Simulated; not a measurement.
## Energy of C along an even scaling of the cell

System: C (Fd-3m, 2 atoms in the cell).
Method: DFT, PBEsol, plane waves (420 eV) with PAW, scalar-relativistic, no spin polarisation.

The 7 runs differ only in the geometry, by an even scaling of the cell at fixed fractional positions.

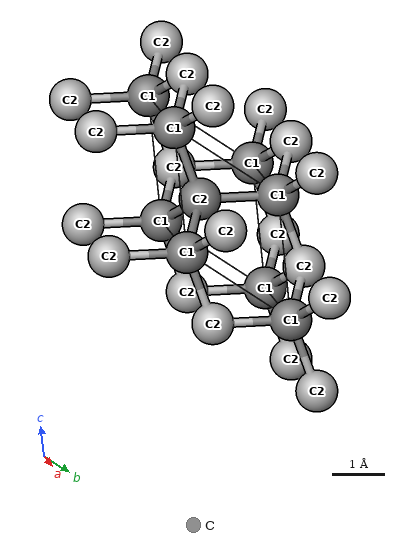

Figure 1. The structure of run 4 (ball-and-stick view of the cell of the calculation, seen slightly off an axis; neighbours outside the cell are drawn fainter; atoms are numbered from 1 in the order of the input).

**Input of run 4**
```yaml
crystal:
  lattice:
    - [-1.2564607029, 1.2564626494, 1.7768643215]
    - [1.2564626494, -1.2564607029, 1.7768643215]
    - [1.2564596046, 1.2564596046, -1.7768607566]
  atoms:
    - { symbol: C, position: [1.517e-07, 0.9999998483, 0.0] }
    - { symbol: C, position: [0.7499998483, 0.2500001517, 0.5] }
hamiltonian:
  xc: pbesol
  pseudopotentials:
    kind: paw
    paw:
      C: "pseudopotentials/C.paw"
basis:
  ecutwfc: 420
  fft_grid_basis: typed
kpoints:
  mp_grid: { grid: [17, 17, 20], shift: [0, 0, 0] }
magnetization:
  spin_polarized: false
scf:
  occupations: { method: fermi_dirac, width: 0.1 }
  lower_state_search: "off"
output:
  stress: true
```

Lattice vectors (Å) and fractional positions of run 4:
```
  -1.256461    1.256463    1.776864
   1.256463   -1.256461    1.776864
   1.256460    1.256460   -1.776861
C   0.000000  1.000000 -0.000000
C   0.750000  0.250000  0.500000
```

Run 6 differs from it as follows:
```diff
-    - [-1.2564607029, 1.2564626494, 1.7768643215]
-    - [1.2564626494, -1.2564607029, 1.7768643215]
-    - [1.2564596046, 1.2564596046, -1.7768607566]
+    - [-1.289110548, 1.289112545, 1.8230371502]
+    - [1.289112545, -1.289110548, 1.8230371502]
+    - [1.2891094211, 1.2891094211, -1.8230334926]
```

**Results, with one run withheld**

```csv
run,volume per atom (Å³),"free energy per atom, from the lowest run given (meV)",pressure (GPa)
1,4.937,138.13,72.53
2,5.161,57.37,43.68
3,5.386,13.44,19.80
4,5.610,0.00,0.01
5,5.835,11.84,−16.41
6,6.059,?,?
7,6.283,94.84,−41.30
```

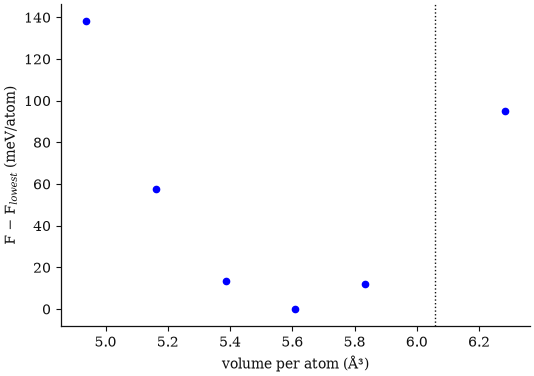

Figure 2. Free energy per atom of the runs given; the dotted line marks run 6.

Fit the runs given and predict run 6.

A cubic polynomial in V^(−2/3) (the Birch–Murnaghan form), fitted to the 6 runs given, misses them by at most 0.06 meV per atom. With x = V^(−2/3) − 0.32069 Å⁻², it reads F = 2.7572 + 1396.7 x + 1.7552e+05 x² − 92936 x³ (meV per atom). At run 6 it gives 44.67 meV per atom, and the run itself gives 44.64. The slope of the fit gives a pressure −dF/dV of −30.05 GPa there, and the run prints −30.02 GPa. The fit has its minimum at 5.610 Å³ per atom, where V d²F/dV² gives 450 GPa: the bulk modulus at this level, since symmetry fixes the shape and the positions.

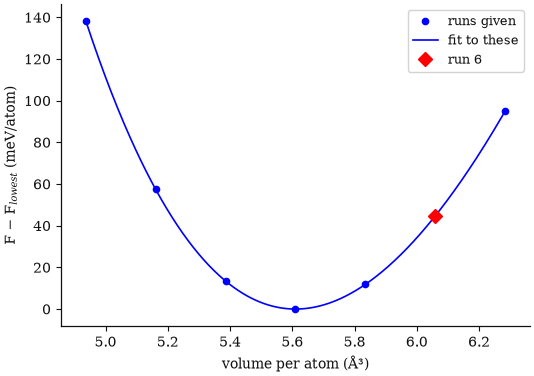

Figure 3. The fit and the withheld run.

**Output, shortened to warnings, some set-up lines, iterations and results (run 6)**
```
Warning: the atoms were moved onto the symmetric positions of the space group found under crystal.symmetry.tolerance 1.0e-5 (fractional; no operation is sought that the atoms, as they stand in a round, miss by more than twice it, and no atom is moved by as much as it), and the run uses the moved positions. Before a round's move an operation carried an atom to 1.11e-6 Å from where it should land, …
Warning: 32 symmetry operations that the atoms keep within the bar at which the run's group was sought (crystal.symmetry.tolerance 1.0e-5, or twice it) were not taken beside the 16 unitary ones that the detection took (of a slab, those that keep its plane). If the more symmetric cell is meant, write the vectors of crystal.lattice to more decimals, or, with the positions in fractional coordinates, …
Warning: [file] the record states the generating functional pbe (its physics header spells it `PBE`), which answers neither for hamiltonian.xc's functional nor for the pbesol family's — results may be inconsistent (PPs are generated against a specific XC)
Warning: crystal.symmetry: narrowed to the stabiliser of the k-point mesh — unitary ops 16 → 4; excluded 12 operations that carry a point of the 17×17×20 mesh (shift [0, 0, 0]) off the mesh (the run samples exactly the mesh kpoints.mp_grid names, as under crystal.symmetry.detect: false, and its converged state has the mesh's symmetry, not the crystal's; ε∞, the Born charges and the force …
Basis set: ecut = 420 eV, 259 PW (Γ)
Symmetry: 4 space group operations
k-points: 1539 of 5780
Initial density: superposition of atomic densities (neutral atoms: chi_scale 0, normalization atom), corrected by the library's trained network
[...]
SCF iter   1: F=—  HF=-493.247032 eV  |F-HF|=—  |Δ(HF+E_count)|=         —  Δρ=3.77e-3  dr2=1.54e-3  ethr=1.77e-3  ⟨swp⟩=4.6  Hψ=79099  notcnv=0
SCF iter   2: F=—  HF=-493.246664 eV  |F-HF|=—  |Δ(HF+E_count)|=   3.67e-4  Δρ=1.54e-3  dr2=2.46e-4  ethr=1.92e-5  ⟨swp⟩=1.2  Hψ=25334  notcnv=0
SCF iter   3: F=—  HF=-493.246640 eV  |F-HF|=—  |Δ(HF+E_count)|=   2.41e-5  Δρ=1.71e-4  dr2=1.90e-6  ethr=3.08e-6  ⟨swp⟩=2.0  Hψ=18468  notcnv=0
SCF iter   4: F=—  HF=-493.246642 eV  |F-HF|=—  |Δ(HF+E_count)|=   1.57e-6  Δρ=2.41e-5  dr2=4.89e-8  ethr=2.38e-8  ⟨swp⟩=2.0  Hψ=18468  notcnv=0
SCF iter   5: F=-493.246642 eV  HF=-493.246642 eV  |F-HF|=4.16e-10  |Δ(HF+E_count)|=   1.82e-8  Δρ=3.94e-6  dr2=9.86e-10  ethr=6.11e-10  ⟨swp⟩=2.1  Hψ=18553  notcnv=0
SCF iter   6: F=-493.246642 eV  HF=-493.246642 eV  |F-HF|=0.00e0  |Δ(HF+E_count)|=  3.11e-10  Δρ=4.86e-8  dr2=6.45e-14  ethr=1.23e-11  ⟨swp⟩=1.0  Hψ=37391  notcnv=0
SCF 1 converged in 6 iterations: F = -493.246642 eV  dr2 = 6.45e-14
SCF converged after 6 iterations
Free energy (F): -493.246642 eV
Harris-Foulkes:  -493.246642 eV  (|F-HF|=0.00e0)
Internal energy: -493.246642 eV  (E = F + TS)
E sigma→0 (E₀):  -493.246642 eV
Fermi energy:    14.041474 eV
--- Per-component energies (eV) ---
  E_band       = 28.163490
  E_kinetic    = 179.458278
  E_local      = -126.406196  (includes V_loc(G=0)·N_el)
  E_nonlocal   = 52.607426
  E_hartree    = 27.224489
  E_xc         = -95.529020
  E_vxc        = -118.884548  (∫ρ·V_xc dr)
  E_paw        = -190.258820  (= ΣΔE_a)
  E_vpaw       = -13.060469  (= ΣTr[D̂ρ^β])
  E_aug_tail   = 0.000019  (compensation charges beyond the density's cutoff)
  E_ewald      = -340.385018
  E_core_change = 0.042201  (= ΣΔE_core)
  E_smearing   = -0.000000  (= −TS)
  E_closure    = 0.000000  (closes the sum)
  Σ components = -493.246642   (vs F -493.246642, Δ=0.00e0)
--- Stress (GPa, compression-positive) ---
      -30.027956      -0.000360      -0.000135
       -0.000360     -30.027956      -0.000135
       -0.000135      -0.000135     -30.008444
  P = ⅓ Tr σ = -30.0215 GPa (-300.215 kbar)
```

The program warns: near-symmetries of the structure were not used; the PAW datasets were made with another functional; the structure was made exactly symmetric; the k-point mesh lowers the symmetry that the run can use.

Cost: 7 timed runs behind this (PBEsol equation of state; inputs of 2 atoms) needed 2.5 to 2.9 s of wall time each (median 2.6 s), on 2 threads of Intel Xeon 6975P-C (Granite Rapids). The hosts were shared with other jobs. The program was a development build.
